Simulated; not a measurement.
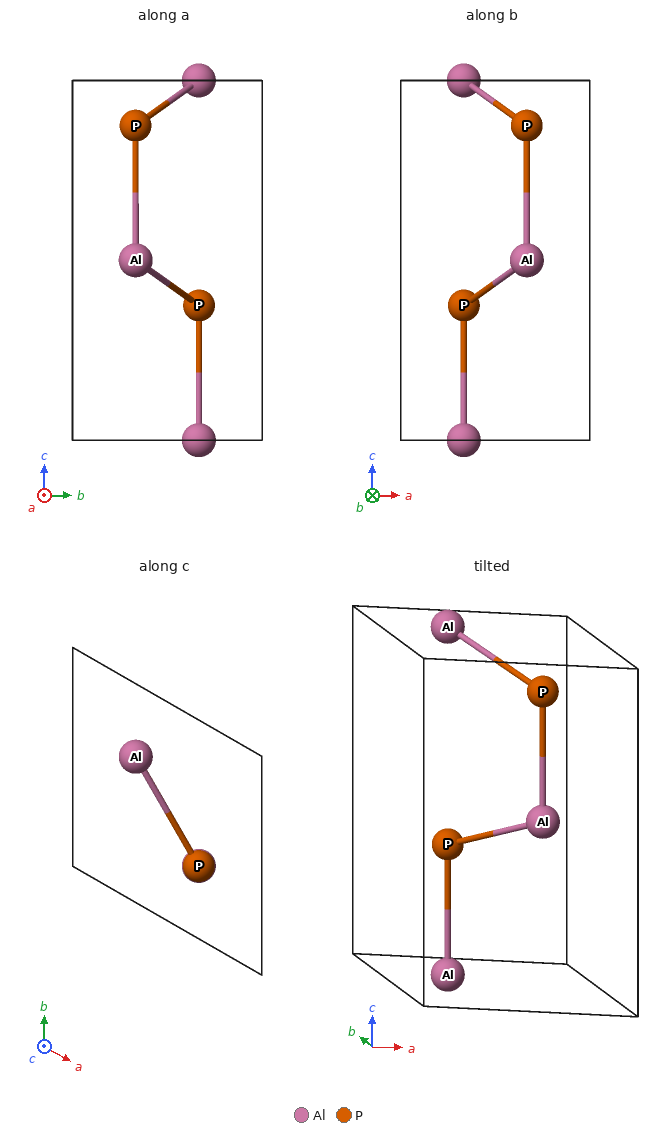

This ball-and-stick model is shown along the a axis, along the b axis, along the c axis and slightly off an axis. The box is the unit cell; atoms on or close to its faces, edges and corners are drawn wherever they repeat.

Lattice parameters: a = 3.8542 Å, b = 3.8635 Å, c = 6.3521 Å, α = 90.000°, β = 90.000°, γ = 119.921°.

Q: Give the structure in the form of a CIF in P1 with every atom of the cell.

A:
```cif
data_structure
_symmetry_space_group_name_H-M 'P 1'
_symmetry_Int_Tables_number 1
_cell_length_a 3.8542
_cell_length_b 3.8635
_cell_length_c 6.3521
_cell_angle_alpha 90.000
_cell_angle_beta 90.000
_cell_angle_gamma 119.921
_cell_volume 81.98
loop_
_atom_site_label
_atom_site_type_symbol
_atom_site_fract_x
_atom_site_fract_y
_atom_site_fract_z
_atom_site_occupancy
Al1 Al 0.3334 0.6666 0.0003 1
Al2 Al 0.6669 0.3334 0.5003 1
P1 P 0.3339 0.6675 0.3747 1
P2 P 0.6664 0.3325 0.8747 1
```

Provenance: a structure type filled with these elements by a generator (whether the compound takes this form wasn't checked). The cell was then strained or its atoms displaced on purpose. It was run through an electronic-structure code as a DFT input.

Run time: the HSE06 single point behind this (4 atoms in its input) took 55 s of wall time on 4 threads (processor not recorded). The program was a development build.
